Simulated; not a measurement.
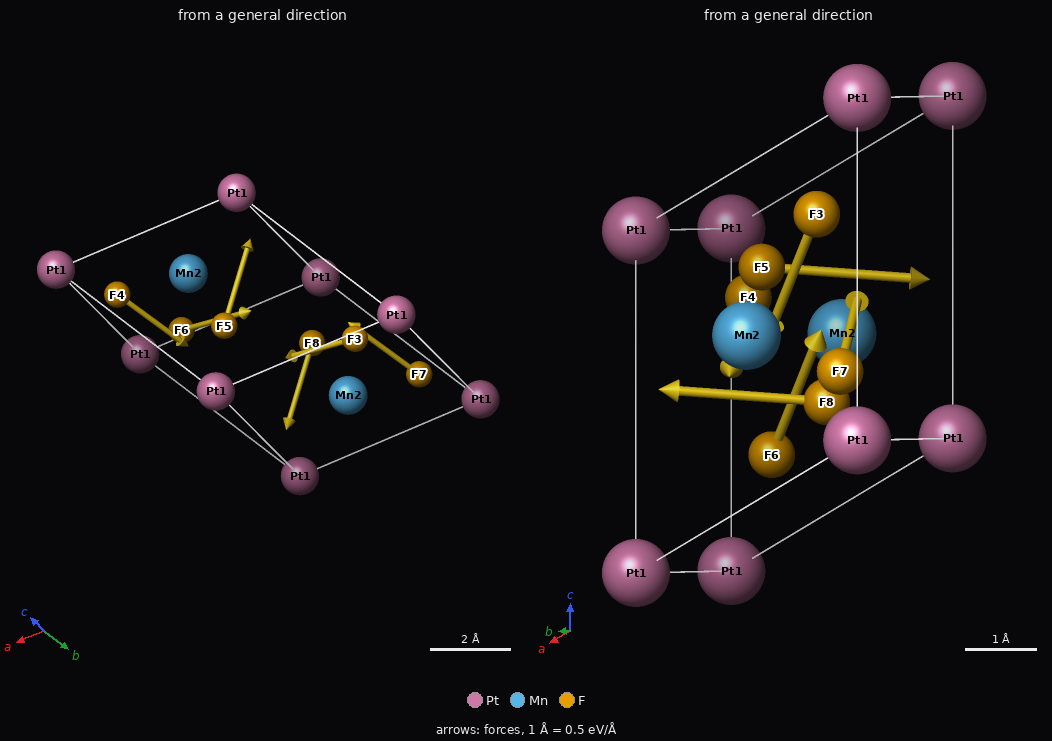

Structure drawing (spheres-only), viewed from two general directions. One simulation cell is framed, with atoms on its boundary repeated. The arrows are the computed forces on the atoms.

System: MnPtF6. The calculation used DFT, PAW plane waves, PBE, spin-orbit, with plane waves up to 420 eV, k-point mesh 4×5×4, Fermi-Dirac smearing of 0.023 eV, spinor wavefunctions.

**Is this geometry relaxed?**

No. The atoms still feel forces of up to about 1.1 eV/Å, far above a usual threshold of 0.01 to 0.03 eV/Å.

Shown is a generated cell, made by putting these elements into a known structure type (the compound may or may not exist in this form), as it stood before any relaxation. A calculation with the program used it as input.

Timing: the run behind this (8 atoms in its input) took 48 s of wall time on 4 threads (processor not recorded). The program was a development build.
